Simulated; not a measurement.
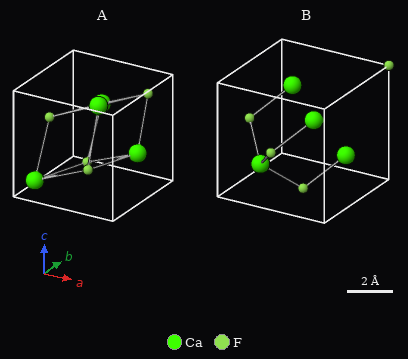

Two geometries of solid CaF (built on the FeSi (B20)_198 type) (coarse preliminary run), drawn at one scale. One is the start of a relaxation, the other its converged end. A ball-and-stick model of the cell of the calculation, seen from a free direction.

The calculation used DFT PBE, scalar-relativistic, plane waves, PAW. (plane-wave cutoff 420 eV; k-point mesh 4 × 4 × 4; occupations gaussian; smearing width 0.1 eV; no spin polarisation; cell and atoms relaxed; force threshold 0.04 eV/Å; at most 70 steps)

Question: Which one is relaxed?

Answer: Structure B is the relaxed one. Case: FeSi (B20) type (P2_13, No. 198). After 9 accepted moves (11 points after the start) the energy has fallen by 5.563 eV per cell of the calculation. Largest force component: 0.37 eV/Å at the start, 0.0029 eV/Å at the end. The pressure goes from 4.54 to −0.29 GPa. The SCF was repeated twice at an unchanged geometry on a basis and grid sized afresh for the cell, which shifted the energy by 0.163 eV per cell of the calculation at most. The largest moves relative to the cell, 1.52 Å, are those of F atoms. Largest moves by element: F 1.52 Å, Ca 1.13 Å. The volume changes by +24.3 %, with a = b = c 5.233 → 5.625 Å (+7.5 %). Among the contacts that change: Ca–F 2.738 → 4.672 Å, Ca–Ca 3.207 → 3.980 Å, Ca–F 2.945 → 2.437 Å, Ca–F 2.624 → 2.432 Å. Near contacts open: Ca–F (2.74 → 4.67 Å). The space group, which depends on the tolerance, stays P2_13 (No. 198). Cost: 67 s on 1 thread of Intel(R) Xeon(R) Platinum 8488C (Sapphire Rapids), on a shared host, peak memory 0.41 GiB.
